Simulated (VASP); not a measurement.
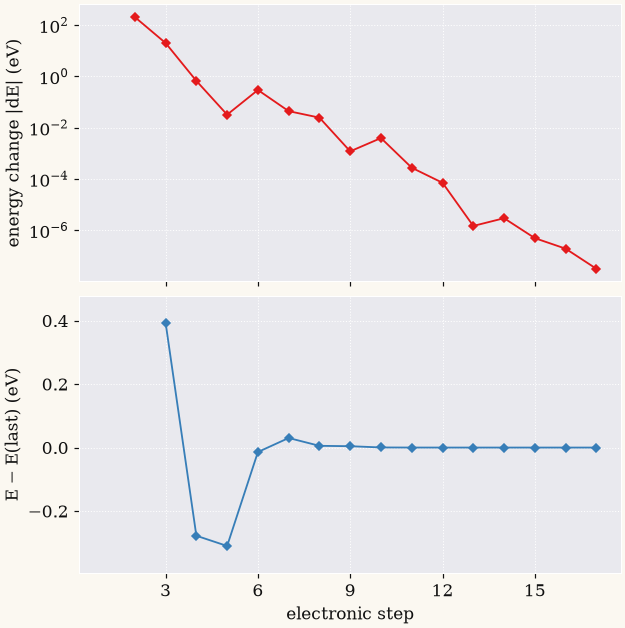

Figure. Electronic steps of a calculation: energy change |dE|, free energy less its last value. KI (P6_3/mmc, 4 atoms in the cell); VASP, DFT, PBE, plane waves, PAW; cutoff 520 eV, 6×6×4 k-mesh, Fermi–Dirac smearing of 0.02 eV. The first two energies lie far off the scale and aren't drawn.

The run converged; it took 17 steps. The energy change falls unevenly and jumps up by a factor of two or more 3 times on the way down. The jump at step 6 comes where the charge density, held fixed for the first 5 steps, starts to be updated. The energy change starts near 200 and ends near 3 × 10⁻⁸ eV.

A run of the PBE single point behind this (4 atoms in its input) needed 2.2 min (wall time) on one MPI rank of Intel Xeon Platinum 8488C. Launch command: `mpirun -np 1 vasp_std`. The host was shared with other jobs.
